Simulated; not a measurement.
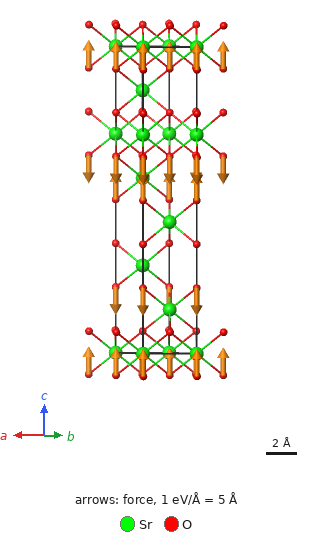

Starting geometry of solid SrO (a generated structure, set up in P-3m1) with the computed forces as orange arrows. A ball-and-stick model of the cell of the calculation, seen from a free direction.

Case: stacking ABCBCAC.

The calculation used DFT r2SCAN, scalar-relativistic, plane waves, PAW.

Input
```yaml
crystal:
  lattice:
    - [3.6486256868, 0.0, 0.0]
    - [-1.8243128434, 3.1598025336, 0.0]
    - [0.0, 0.0, 20.8534151812]
  atoms:
    - { symbol: Sr, position: [0.0, 0.0, 0.0] }
    - { symbol: O, position: [0.6666666667, 0.3333333333, 0.0714285714] }
    - { symbol: Sr, position: [0.3333333333, 0.6666666667, 0.1428571429] }
    - { symbol: O, position: [0.0, 0.0, 0.2142857143] }
    - { symbol: Sr, position: [0.6666666667, 0.3333333333, 0.2857142857] }
    - { symbol: O, position: [0.0, 0.0, 0.3571428571] }
    - { symbol: Sr, position: [0.3333333333, 0.6666666667, 0.4285714286] }
    - { symbol: O, position: [0.0, 0.0, 0.5] }
    - { symbol: Sr, position: [0.6666666667, 0.3333333333, 0.5714285714] }
    - { symbol: O, position: [0.3333333333, 0.6666666667, 0.6428571429] }
    - { symbol: Sr, position: [0.0, 0.0, 0.7142857143] }
    - { symbol: O, position: [0.3333333333, 0.6666666667, 0.7857142857] }
    - { symbol: Sr, position: [0.6666666667, 0.3333333333, 0.8571428571] }
    - { symbol: O, position: [0.3333333333, 0.6666666667, 0.9285714286] }
basis:
  ecutwfc: 500
kpoints:
  mp_grid: { grid: [6, 6, 2] }
hamiltonian:
  xc: r2scan
scf:
  occupations: { method: gaussian, width: 0.02 }
output:
  forces: true
  stress: true
  eigenvalues: true
  populations: true
relax:
  adjacent_minimum: "off"
  f_tol: 0.01
  max_steps: 45
  cell: { stress_tol: 0.05 }
```

Launched with:
```bash
dft run input.yaml --threads 1 --pin off --max-ram 2560MiB --backend cpu --events-out ev --progress --plain --runs-dir out
```

What follows when this structure is relaxed?

Answer. It isn't relaxed: the largest force vector, on O atoms, is 0.38 eV/Å. The atoms end up moving mostly along the starting forces (cosine between the two patterns 0.87). Over 4 accepted moves (5 points after the start) the energy falls by 0.181 eV per cell of the calculation. The largest force component goes from 0.38 to 0.0078 eV/Å. Pressure: −0.44 GPa at the start and 0.00 GPa at the end. At 1 point the geometry stayed and the basis and grid were re-selected for the new cell (energy shift of 0.6 meV per cell of the calculation at most each time). The largest moves relative to the cell, 0.049 Å, are those of O4 and O14. O4 goes along −c. By element the largest moves are O 0.049 Å, Sr 0.029 Å. The volume changes by −0.7 %, with a = b 3.649 → 3.588 Å (−1.7 %), c 20.853 → 21.407 Å (+2.7 %). Near-neighbour distances that change, for instance: Sr11–Sr11 3.649 → 3.588 Å, O2–Sr3 2.580 → 2.561 Å, O10–Sr11 2.580 → 2.587 Å. Bond angles that change, for instance: O12–Sr13–O14 70.5° → 73.5°, Sr11–O12–Sr11 90.0° → 87.9°, Sr11–O12–Sr13 90.0° → 92.1°. The space group stays P-3m1 (No. 164).

Run time: the r2SCAN cell relaxation behind this (14 atoms in its input) needed 1.9 min of wall time on one thread of Intel Xeon 6975P-C (Granite Rapids), with a peak memory of 1.1 GiB. The host was shared, so the time is rough. The program was a development build.
